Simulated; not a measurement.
## Single-point calculation of EuO (part 1 of 2)

The run: single-point calculation of EuO (defect cell, 14 atoms in the cell). Method and program: DFT, PBEsol, plane waves, PAW.

The run did not end well.

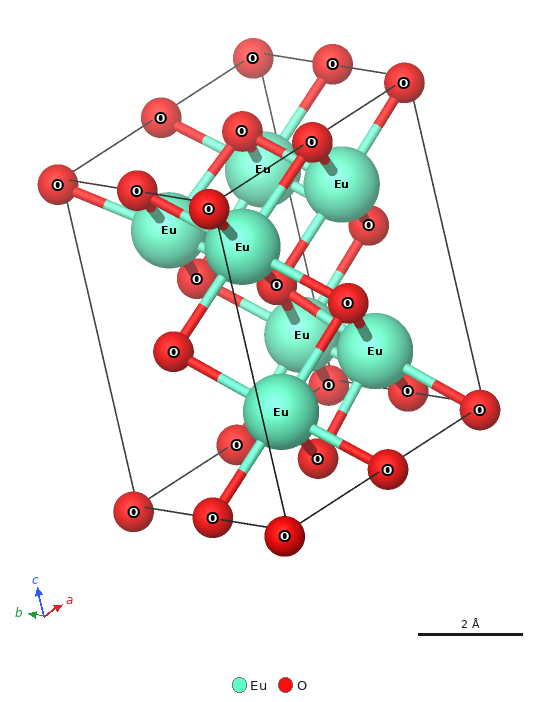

Figure 1. The structure (ball-and-stick view of the cell of the calculation, seen at an oblique angle). An atom can appear more than once, as a periodic image. Near neighbours in the periodic cell (some may lie outside the picture): Eu has 5 O at 2.34 to 2.50 Å; Eu has 6 O at 2.48 to 2.49 Å; O has 5 Eu at 2.34 to 2.50 Å; O has 6 Eu at 2.48 to 2.49 Å.

Input file:
```yaml
crystal:
  lattice:
    - [0.0, 4.9679900654, -4.9679900654]
    - [4.9679900654, 4.9679900654, 0.0]
    - [4.9679900654, 0.0, -4.9679900654]
  atoms:
    - { symbol: Eu, position: [0.2583187068, 0.2609570007, 0.2438741463], spin: 7.17 }
    - { symbol: Eu, position: [0.7497106555, 0.7508154509, 0.2524364464], spin: 7.17 }
    - { symbol: Eu, position: [0.7396254304, 0.2609275808, 0.2438520779], spin: 7.17 }
    - { symbol: Eu, position: [0.258313257, 0.7421924826, 0.7625590784], spin: 7.17 }
    - { symbol: Eu, position: [0.2497346296, 0.2507466226, 0.7524886777], spin: 7.17 }
    - { symbol: Eu, position: [0.7396315635, 0.7421857119, 0.7625347447], spin: 7.17 }
    - { symbol: Eu, position: [0.7533964719, 0.2471365407, 0.7488025861], spin: 7.17 }
    - { symbol: O, position: [-0.0137128873, 0.4851048698, 0.5158720949] }
    - { symbol: O, position: [0.5005017922, 1.53822e-05, 0.5016809544] }
    - { symbol: O, position: [0.5155859166, 0.4849315839, 0.5157689496] }
    - { symbol: O, position: [-0.0135852369, 0.014082433, 0.9866458596] }
    - { symbol: O, position: [0.0004849049, 0.5000188091, 1.0016752741] }
    - { symbol: O, position: [0.5154372384, 0.0142463446, 0.9867328575] }
    - { symbol: O, position: [0.5182964831, 0.482255646, 0.9838749073] }
basis:
  ecutwfc: 420
  xc_grid: 2
kpoints:
  mp_grid: { grid: [4, 4, 4], shift: [0.0, 0.0, 0.0] }
hamiltonian:
  xc: pbesol
scf:
  occupations: { method: gaussian, width: 0.05 }
  lower_state_search: "off"
  mixing: { preconditioner: none }
output:
  forces: true
  eigenvalues: true
magnetization:
  spin_polarized: true
```

Run on 8 threads of Arm Neoverse V2, 24 GiB of memory available, shared host.

Launch command:
```bash
dft run input.yaml --threads 8 --pin off --max-ram 14336MiB --backend cpu --events-out ev --progress --plain --runs-dir out
```

What the program printed:
```
Engine: dft, aarch64-unknown-linux-gnu
Pseudopotentials: kind: paw
Pseudopotential: Eu, paw, valence charge 17, recommended cutoff 420 eV (normal), Eu.paw
Pseudopotential: O, paw, valence charge 6, recommended cutoff 420 eV (normal), O.paw
Functional definition: PBEsol
  exchange = pbesol_x
  correlation = pbesol_c
Crystal: 14 atoms, lattice volume = 245.229 Å³
Basis set: ecut = 420 eV, 4813 PW (Γ), exchange–correlation on 96×96×96 points (8 copies of the dense FFT grid, shifted against one another)
Bands: 127, of which v1, the nominal top of the filled ones, is band 81 counted from 1 (80 counted from 0)
Symmetry: 1 space group operations
Space group: P1 (ITA 1), of the structure as read, at distance tolerance 6.3e-5 Å
Magnetic group: BNS 1.1 (UNI 1), of the structure as read, at distance tolerance 6.3e-5 Å
k-points: 36 of 64 (time reversal used)
Non-local potential: Eu, projectors of the file, l = 0: 3, l = 1: 2, l = 2: 2, l = 3: 3
Non-local potential: O, projectors of the file, l = 0: 2, l = 1: 2, l = 2: 1
PAW form: soft (Blöchl's): semilocal exchange-correlation on the pseudo side does not see the compensation charge
PAW frozen core: Eu, regenerated for the run's functional, and the local potential with it (the file was generated under x = pbe(κ = 0.804, μ = 0.2195149727645171), c = pbe(β = 0.06672455060314922))
PAW frozen core: O, regenerated for the run's functional, and the local potential with it (the file was generated under x = pbe(κ = 0.804, μ = 0.2195149727645171), c = pbe(β = 0.06672455060314922))
PAW one-centre angular grid: Eu, 590 points (default); XC on 64 Gauss nodes
PAW one-centre angular grid: O, 110 points (default); XC on 64 Gauss nodes
Initial density: superposition of atomic densities (chi_scale 0.1, normalization cell)
Starting moments: Σ|m| = 50.19 μB on 7 of 14 sites
Initial wavefunctions: pseudopotential atomic-orbital guess
Functional: x = pbesol(κ = 0.804, μ = 0.12345679012345678), c = pbesol(β = 0.046)
```

The run behind this (14 atoms in its input) was stopped at its time limit after 2.6 min of wall time on 8 threads of Arm Neoverse V2. The machine was shared, so the time is rough. The program was a development build.
